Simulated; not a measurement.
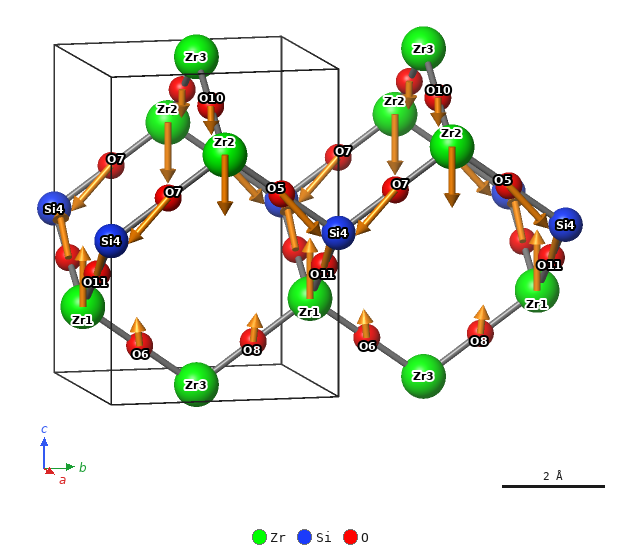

This is a relaxation of crystalline Zr3SiO8 (a generated structure, set up in P-4m2) (coarse preliminary run). The starting structure is drawn; orange arrows show the displacements (the part carried along by the change of the cell is left out), magnified 5 times.

A ball-and-stick model of the cell of the calculation, repeated 1 × 2 × 1 with one cell outlined, seen slightly off an axis.

The calculation used DFT PBE, scalar-relativistic, plane waves, PAW.

Input file:
```yaml
crystal:
  lattice:
    - [4.60875121, 0.0, 0.0]
    - [0.0, 4.60875121, 0.0]
    - [0.0, 0.0, 6.51775847]
  atoms:
    - { symbol: Zr, position: [0.5, 0.0, 0.25] }
    - { symbol: Zr, position: [0.0, 0.5, 0.75] }
    - { symbol: Zr, position: [0.5, 0.5, 0.0] }
    - { symbol: Si, position: [0.0, 0.0, 0.5] }
    - { symbol: O, position: [0.0, 0.75, 0.625] }
    - { symbol: O, position: [0.5, 0.25, 0.125] }
    - { symbol: O, position: [0.0, 0.25, 0.625] }
    - { symbol: O, position: [0.5, 0.75, 0.125] }
    - { symbol: O, position: [0.25, 0.0, 0.375] }
    - { symbol: O, position: [0.75, 0.5, 0.875] }
    - { symbol: O, position: [0.75, 0.0, 0.375] }
    - { symbol: O, position: [0.25, 0.5, 0.875] }
basis:
  ecutwfc: 420
kpoints:
  mp_grid: { grid: [4, 4, 4] }
hamiltonian:
  xc: pbe
scf:
  occupations: { method: gaussian, width: 0.1 }
  lower_state_search: "off"
output:
  forces: true
  stress: true
  eigenvalues: true
relax:
  adjacent_minimum: "off"
  f_tol: 0.04
  max_steps: 70
  cell: { stress_tol: 0.4 }
```

Launched with:
```bash
dft run input.yaml --threads 1 --pin off --max-ram 2560MiB --backend cpu --events-out ev --progress --plain --runs-dir out
```

Describe the change and its energy.

Answer. The largest moves relative to the cell, 0.24 Å, are those of Zr1 and Zr2. Zr2 goes along −c. Largest moves by element: Zr 0.24 Å, O 0.24 Å. Si stays in place. The volume changes by +135.4 %, with a = b 4.609 → 6.112 Å (+32.6 %), c 6.518 → 8.722 Å (+33.8 %). Some distances before and after: Zr1–Zr3 2.822 → 3.901 Å, Zr1–Si4 2.822 → 3.618 Å, Zr1–O11 1.411 → 1.976 Å, Zr3–O10 1.411 → 1.956 Å. Near contacts open: Zr1–Zr3 (2.82 → 3.90 Å), Zr2–Zr3 (2.82 → 3.90 Å). Bond angles that change, for instance: O5–Zr2–O7 109.5° → 117.6°, O10–Zr2–O12 109.5° → 102.4°, O6–Zr3–O8 109.5° → 103.9°. The space group stays P-4m2 (No. 115). Over 16 accepted moves (19 points after the start) the energy falls by 10493 meV per atom. The largest force component goes from 31 to 0.017 eV/Å. The pressure goes from 383.87 to 0.12 GPa. The SCF was repeated 3 times at an unchanged geometry on a basis and grid sized afresh for the cell, which shifted the energy by 704 meV per atom at most.

The PBE cell relaxation behind this (12 atoms in its input) took 2.6 min of wall time on one thread of AMD EPYC 9R45 (Zen 5), with a peak memory of 0.65 GiB. The host was shared, and the program was a development build.
